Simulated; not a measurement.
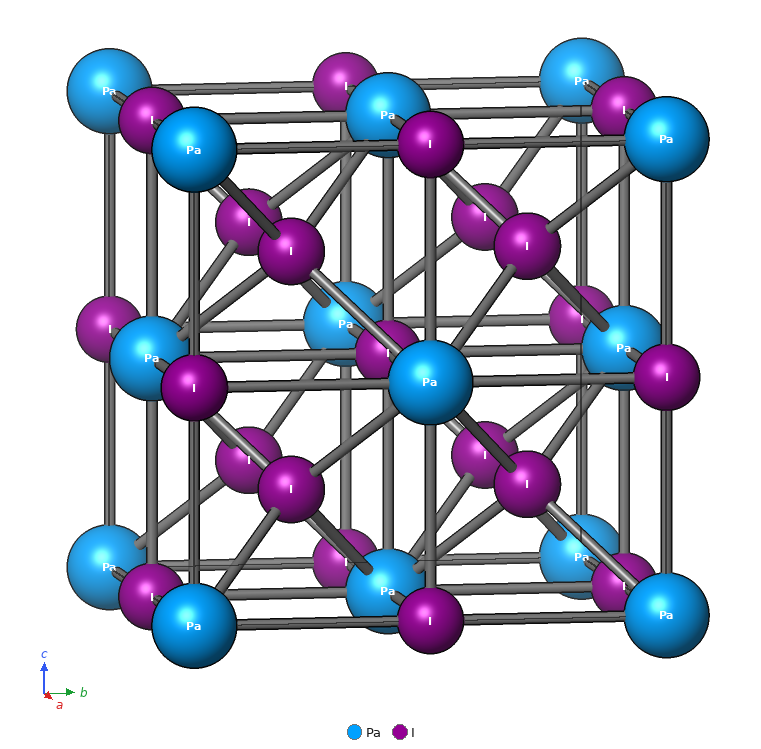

Ball-and-stick drawing of the structure, looking slightly off an axis. The wireframe shows the conventional unit cell.

PaI3, D0₃ (BiF₃ or Fe₃Al type), space group Fm-3m (No. 225), a = 8.213 Å, b = 8.213 Å, c = 8.213 Å, α = 90.00°, β = 90.00°, γ = 90.00°. Source of the structure: a structure type filled with these elements by a generator (whether the compound takes this form wasn't checked). Earlier steps of the study may have refined or changed the cell and positions. A calculation with the program used it as input.

This one geometry was computed with an electronic-structure code (DFT, plane waves, PAW) at three levels of theory: PBE+U (U_eff = 3.00 eV on Pa f), PBE+U (U_eff = 5.00 eV on Pa f) and PBE+U (U_eff = 1.00 eV on Pa f).

> How does the band gap change with the level of theory?

PBE+U (U_eff = 1.00 eV on Pa f): a gap of 0.15 eV on the k-mesh; PBE+U (U_eff = 3.00 eV on Pa f): a gap of 1.00 eV on the k-mesh; PBE+U (U_eff = 5.00 eV on Pa f): a gap of 1.04 eV on the k-mesh.

> Collect the results in a table.

| level | cutoff (eV) | k-mesh of the run's cell | gap (eV) | pressure (GPa) | absolute moment (μB/atom) |
| --- | --- | --- | --- | --- | --- |
| PBE+U (U_eff = 3.00 eV on Pa f) | 420 | 6×6×6 | 1.00 | 0.0 | 0.56 |
| PBE+U (U_eff = 5.00 eV on Pa f) | 420 | 6×6×6 | 1.04 | 0.4 | 0.56 |
| PBE+U (U_eff = 1.00 eV on Pa f) | 420 | 6×6×6 | 0.15 | -0.6 | 0.56 |

Gaps are taken on the k-mesh, the band path or extra points of each run.

Cost: 3 timed runs behind this (PBE+U single point; inputs of 4 atoms) took 9.9 to 17 s of wall time each, on 2 threads of Arm Neoverse V2. Launch command: `dft run input.yaml --threads 2 --pin off --max-ram 3072MiB --backend cpu --events-out ev --progress --plain --runs-dir out`. The hosts were shared, so the times are rough. The program was a development build.
